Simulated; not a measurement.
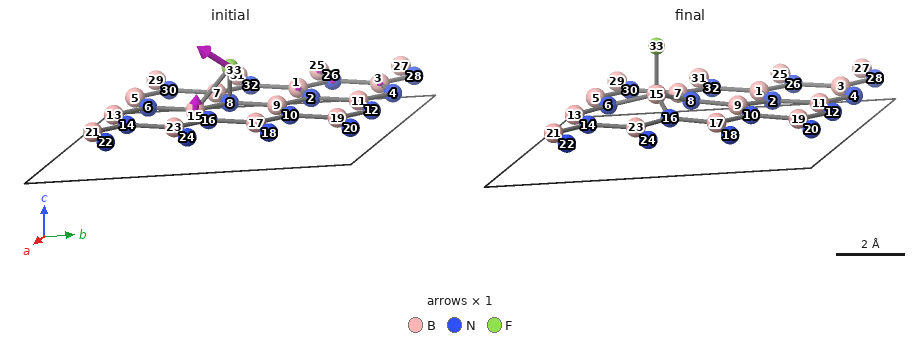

The structure of a slab of composition B16N16F before (left) and after (right) a relaxation, at one scale. The purple arrows give the displacements, at their true length.

The picture is a ball-and-stick view of the cell of the calculation, outlined in the plane, without the vacuum (origin shifted), seen slightly off an axis.

It is F on hBN monolayer, set down by a guess. The run was meant to prepare an end point of a later path (adatom hop) calculation, from a guessed geometry.

Computed with an electronic-structure code, DFT PBE-D3(BJ), scalar-relativistic, plane waves, PAW. Settings: plane-wave cutoff 420 eV; k-point mesh 1 × 1 × 1; occupations gaussian; smearing width 0.02 eV; collinear spin; atoms relaxed in a fixed cell; force threshold 0.03 eV/Å; at most 60 steps.

What changed between the two?

The energy falls by 6.331 eV per cell of the calculation in 11 accepted moves (13 points after the start). The largest force component goes from 18 to 0.028 eV/Å. The line search rejected the trial step at point 9 of the run, counted from 0. 1 step only repeated the SCF at the same geometry. The atom that moves furthest relative to the layer's centre is F33 (1.33 Å at 56° to the normal (+c side)). By element the largest moves are F 1.33 Å, B 0.48 Å, N 0.11 Å. The lattice vectors keep their values. Among the contacts that change: B9–F33 1.842 → 3.172 Å, N8–F33 1.305 → 2.388 Å, B15–F33 1.647 → 1.451 Å, B15–N16 1.449 → 1.537 Å. Near contacts open: N8–F33 (1.30 → 2.39 Å). Bond angles that change, for instance: N6–B15–F33 121.7° → 106.2°, N16–B15–F33 97.2° → 106.1°, N6–B15–N8 120.0° → 112.6°. The run took 5.9 min on 2 threads of Arm Neoverse N1 (shared host), peak memory 1.2 GiB.
